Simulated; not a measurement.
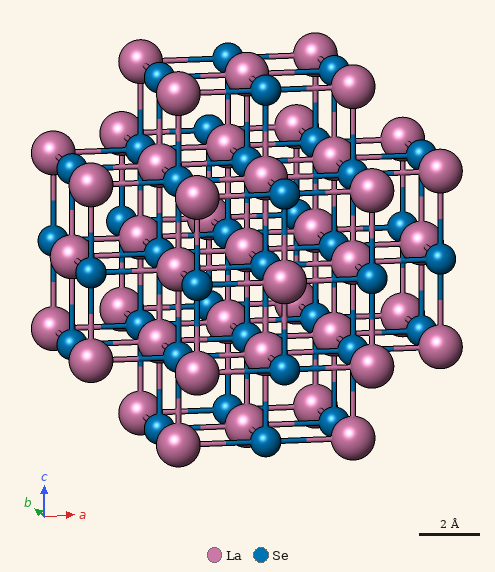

Starting structure of crystalline LaSe (a generated structure, set up in Fm-3m). Style: ball-and-stick. Shown: the conventional cell (4 times the calculation's cell), slightly off an axis. Lengths and directions refer to the drawn axes.

Computed with an electronic-structure code, DFT PBE, scalar-relativistic, plane waves, PAW.

The input:
```yaml
crystal:
  lattice:
    - [0.0, 3.0240000793, 3.0240000793]
    - [3.0240000793, 0.0, 3.0240000793]
    - [3.0240000793, 3.0240000793, 0.0]
  atoms:
    - { symbol: La, position: [0.5, 0.5, 0.5] }
    - { symbol: Se, position: [0.0, 0.0, 0.0] }
basis:
  ecutwfc: 420
kpoints:
  mp_grid: { grid: [12, 12, 12] }
hamiltonian:
  xc: pbe
scf:
  occupations: { method: gaussian, width: 0.1 }
output:
  forces: true
  stress: true
  eigenvalues: true
relax:
  adjacent_minimum: "off"
  f_tol: 0.005
  max_steps: 80
  cell: { stress_tol: 0.05 }
```

Command:
```bash
dft run input.yaml --threads 4 --pin off --max-ram 10240MiB --backend cpu --events-out ev --progress --plain --runs-dir out
```

Q: Predict the outcome.

A: Over 1 accepted move (3 points after the start) the energy falls by 10.2 meV per cell of the calculation. All forces vanish by symmetry, so only the cell relaxes. The pressure goes from 2.09 to 0.01 GPa. The line search rejected the trial step at point 1 of the run. The SCF was repeated once at an unchanged geometry on a basis and grid sized afresh for the cell, which shifted the energy by 0.1 meV per cell of the calculation at most. The atoms keep their places relative to the cell (all moves are under 0.005 Å). The drawn cell changes as follows: a = b = c 6.048 → 6.106 Å (+1.0 %); the volume changes by +2.9 %. Near-neighbour distances that change, for instance: La1–Se2 3.024 → 3.053 Å. The space group stays Fm-3m (No. 225).

Final geometry:

```
La Se
1.0
     0.00000    3.05279    3.05279
     3.05279    0.00000    3.05279
     3.05279    3.05279    0.00000
La Se
1 1
Direct
  0.50000 0.50000 0.50000
  0.00000 0.00000 0.00000
```

After the run, drawn alike:

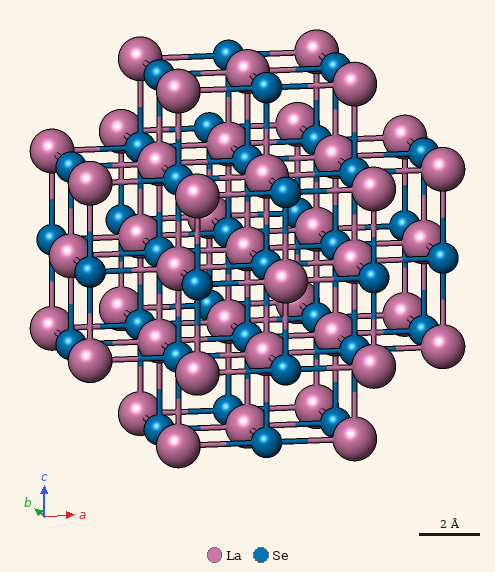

The PBE cell relaxation behind this (2 atoms in its input) needed 5.3 s (wall time) on 4 threads of Arm Neoverse V1, with a peak memory of 0.43 GiB. The host was shared, and the program was a development build.
